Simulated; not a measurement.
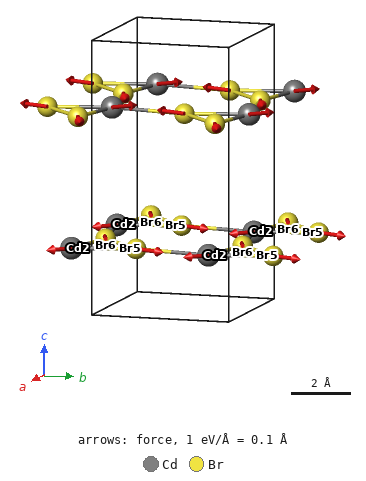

Starting geometry of a crystal of CdBr₂ (built on the random type) (coarse preliminary run) with the computed forces as red arrows. A ball-and-stick model of the cell of the calculation, seen slightly off an axis.

Case: random cell with space group Cmcm (No. 63).

Level of theory: DFT PBE, scalar-relativistic, plane waves, PAW.

Input file:
```yaml
crystal:
  lattice:
    - [3.4131223119, -3.5258557676, 0.0]
    - [3.4131223119, 3.5258557676, 0.0]
    - [0.0, 0.0, 9.5623781256]
  atoms:
    - { symbol: Cd, position: [0.8886462918, 0.1113537082, 0.75] }
    - { symbol: Cd, position: [0.1113537082, 0.8886462918, 0.25] }
    - { symbol: Br, position: [0.9928936913, 0.6737729754, 0.75] }
    - { symbol: Br, position: [0.3262270246, 0.0071063087, 0.75] }
    - { symbol: Br, position: [0.0071063087, 0.3262270246, 0.25] }
    - { symbol: Br, position: [0.6737729754, 0.9928936913, 0.25] }
basis:
  ecutwfc: 420
kpoints:
  mp_grid: { grid: [4, 4, 2] }
hamiltonian:
  xc: pbe
scf:
  occupations: { method: gaussian, width: 0.1 }
  lower_state_search: "off"
output:
  forces: true
  stress: true
  eigenvalues: true
relax:
  adjacent_minimum: "off"
  f_tol: 0.04
  max_steps: 70
  cell: { stress_tol: 0.4 }
```

Command:
```bash
dft run input.yaml --threads 1 --pin off --max-ram 2560MiB --backend cpu --events-out ev --progress --plain --runs-dir out
```

Q: What follows when this structure is relaxed?

A: It isn't relaxed: the largest force vector, on Br atoms, is 12.10 eV/Å. The final displacements follow the starting forces only in part (cosine between the two patterns 0.63). The energy falls by 1619 meV per atom in 9 accepted moves (10 points after the start). The largest force component goes from 11 to 0.03 eV/Å. The pressure goes from 21.32 to −0.01 GPa. The SCF was repeated once at an unchanged geometry on a basis and grid sized afresh for the cell, which shifted the energy by 0.4 meV per atom at most. The largest moves relative to the cell, 0.58 Å, are those of Cd1 and Cd2. Cd1 goes along [−1 1 0]. By element the largest moves are Cd 0.58 Å, Br 0.47 Å. The drawn cell changes as follows: a = b 4.907 → 5.362 Å (+9.3 %), c 9.562 → 7.278 Å (−23.9 %), γ 91.9° → 88.1°; the volume changes by −9.1 %. Near-neighbour distances that change, for instance: Br3–Br4 2.275 → 3.301 Å, Cd1–Br3 2.224 → 2.837 Å, Cd1–Br3 (another image) 2.791 → 2.621 Å. Near contacts open: Br3–Br4 (2.28 → 3.30 Å), Br5–Br6 (2.28 → 3.30 Å). Among the angles between lasting bonds that change: Br3–Cd1–Br4 61.6° → 71.2°, Br3–Cd1–Br4 94.6° → 87.2°, Br3–Cd1–Br4 109.3° → 114.5°. The space group stays Cmcm (No. 63). The run took 2.5 min on 1 thread of Intel(R) Xeon(R) Platinum 8259CL CPU @ 2.50GHz (Skylake/Cascade Lake), with other jobs on the host, peak memory 0.55 GiB.
